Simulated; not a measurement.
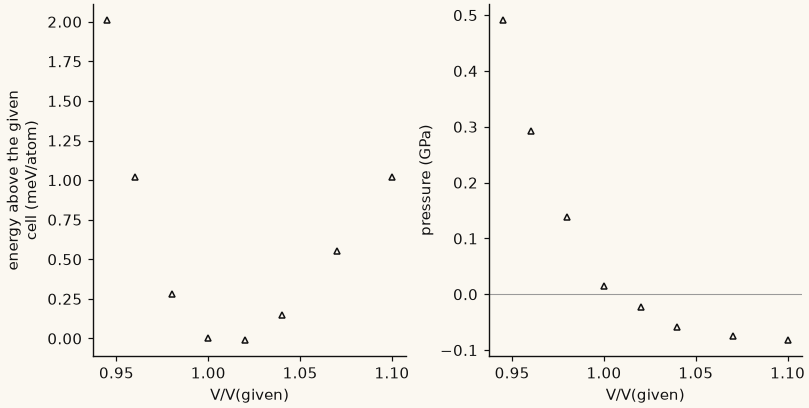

Method: plane-wave density functional theory, PAW datasets, Gaussian smearing 0.05 eV: equation of state, the given cell scaled in volume with shape and atoms relaxed at each volume (as far as symmetry leaves them free). Level: PBE, no spin polarisation.

- PAW set: soft_2
- wave cutoff: 420 eV
- k mesh: 10×10×6

Cell as given: a = 3.799 Å, b = 3.799 Å, c = 6.821 Å, α = 90.00°, β = 90.00°, γ = 120.00°; 3 atoms.

Energy above the given cell and pressure against V/V(given) for ZrSe₂, space group P-3m1 (No. 164) (cell built by us, not taken from a database).

V(given) is 28.42 Å³/atom.

The energy above the given cell is 2.01 meV/atom at V/V(given) 0.945 and 1.02 meV/atom at 1.100; the lowest computed point is at V/V(given) 1.020 (−0.01 meV/atom), and no other minimum shows. The pressure falls from 0.491 GPa at V/V(given) 0.945 to −0.082 GPa at 1.100, and changes sign near 1.008.

Limits of the calculation: no dispersion term, layers or molecules are underbound; no fit given, since scatter or the place of the minimum failed its tests.

Wall time of the runs with 3 atoms in the input, where recorded: PBE fixed-volume relaxation (7 runs), 20 to 31 s each; PBE single point, 37 s. They ran on 2 threads of Arm Neoverse V1. Each time covers all that its run computed. The hosts were shared, so the times are rough. The program was a development build.
